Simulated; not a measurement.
```xyz
12
Lattice="6.9871 0.0000 0.0000 0.0000 6.9871 0.0000 0.0000 0.0000 6.9871" Properties=species:S:1:pos:R:3 pbc="T T T"
Eu    0.0000    0.0000    0.0000
Eu    3.4935    3.4935    0.0000
Eu    3.4935    0.0000    3.4935
Eu    0.0000    3.4935    3.4935
Cl    1.7468    1.7468    1.7468
Cl    5.2403    5.2403    1.7468
Cl    5.2403    1.7468    5.2403
Cl    1.7468    5.2403    5.2403
Cl    1.7468    1.7468    5.2403
Cl    5.2403    5.2403    5.2403
Cl    5.2403    1.7468    1.7468
Cl    1.7468    5.2403    1.7468
```

Space group Fm-3m; built by placing these elements on a known structure type; site moments Eu: +6.9 μB (×4) in one cell of 12 atoms (parallel moments (a ferromagnetic arrangement) in this solution); no Hubbard U on the f states and no spin–orbit coupling; spin-polarised.

These are results of an electronic-structure code, DFT, PAW plane waves, PBE, not measurements.

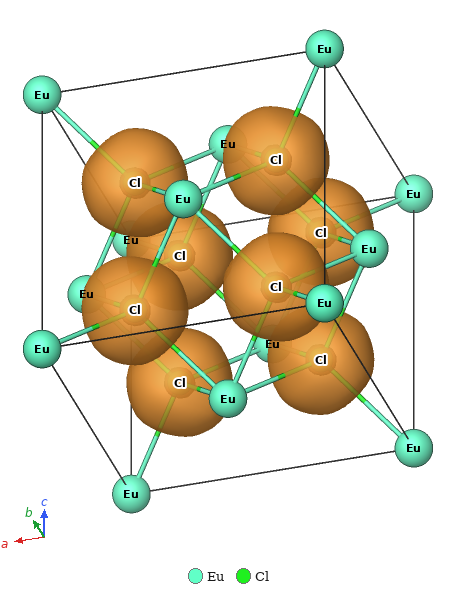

EuCl$_{2}$. Isosurface of the electron localisation function at 0.65 (orange), seen at an oblique angle. Core shells are left out. Sticks mark near contacts.

Core electrons are frozen (PAW), and the valence fields are smoothed inside the atomic spheres.

> Where are the electrons localised?

The ELF exceeds this value in eight regions wrapped around Cl (the valence shell of each), counted in one cell of 12 atoms. Any copies at cell faces, edges or corners count once.

Values along some short contacts:
Eu–Cl (3.03 Å): the ELF peaks at about 0.90 in the valence shell of Cl, 0.8 Å from its nucleus, and drops to about 0.10 between the two atoms (no shared electron pair shows on this line).

The run behind this (6 atoms in its input) took 42 s of wall time on one thread (processor not recorded). The program was a development build.
